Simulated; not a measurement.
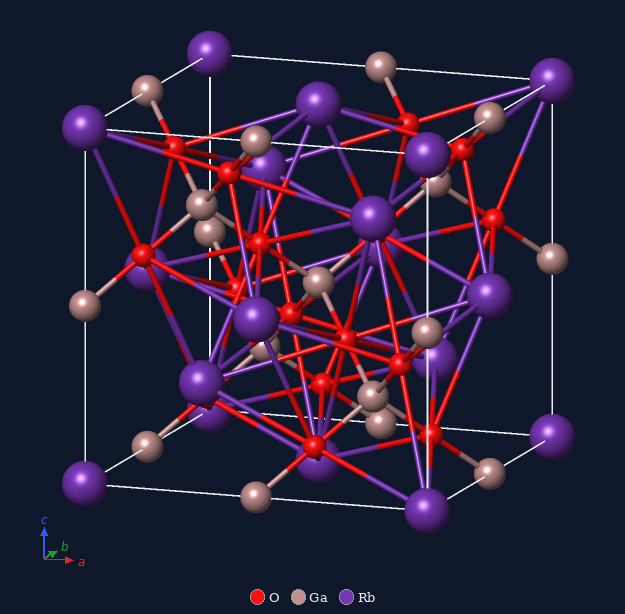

We look at a ball-and-stick model of the crystal slightly off an axis. The edges of the conventional unit cell are marked. Cell: a = 8.07 Å, b = 8.07 Å, c = 8.07 Å, α = 90.00°, β = 90.00°, γ = 90.00°.

Note that this is a generated cell, made by putting these elements into a known structure type (the compound may or may not exist in this form), and that it hasn't been relaxed. The program was used for an electronic-structure calculation on it.

Question: Caption:

Answer: The formula is RbGaO2. The lattice is face-centred cubic and the space group Fd-3m (No. 227). Cell content: 8 Rb, 8 Ga, 16 O, that is 8 formula units. O is surrounded by six Rb and two Ga in a distorted cubic arrangement (about 3.3 Å to Rb, 1.7 Å to Ga). Each Ga atom is coordinated by four O in a tetrahedral arrangement at about 1.7 Å. About every Rb there are twelve O at about 3.3 Å. The bonds build a three-dimensional framework.

The numbers come from an electronic-structure code, DFT, PAW plane waves, r2SCAN, using plane waves up to 500 eV, k-points about 0.22 Å⁻¹ apart, Fermi-Dirac smearing of 0.1 eV, no spin polarisation.

Question: How large a gap does the method give, if there is one?

Answer: An insulator at this level, with a gap of 4.02 eV on the k-mesh.

Question: What charge does Bader's analysis assign to each element?

Answer: Rb +0.86 e; Ga +2.00 e; O -1.43 e.

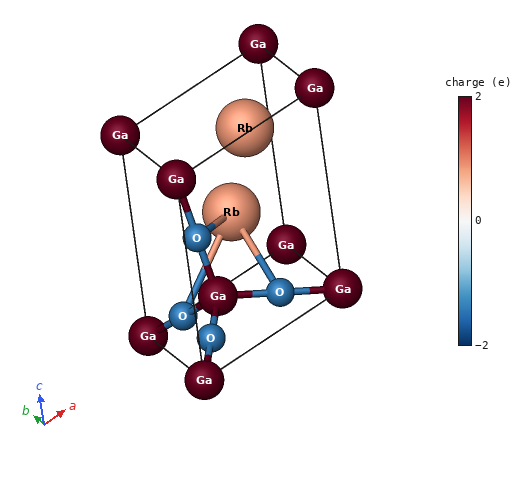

The atoms coloured by those charges. The run's cell of 8 atoms is drawn, so axes and origin can differ from the first picture.

Question: Is the structure in equilibrium?

Answer: No. All forces vanish to within 0.01 eV/Å. The pressure is 11.3 GPa, so the cell would expand.

Timing: the run behind this (8 atoms in its input) took 79 s (wall time) on one thread (processor not recorded). The program was a development build.
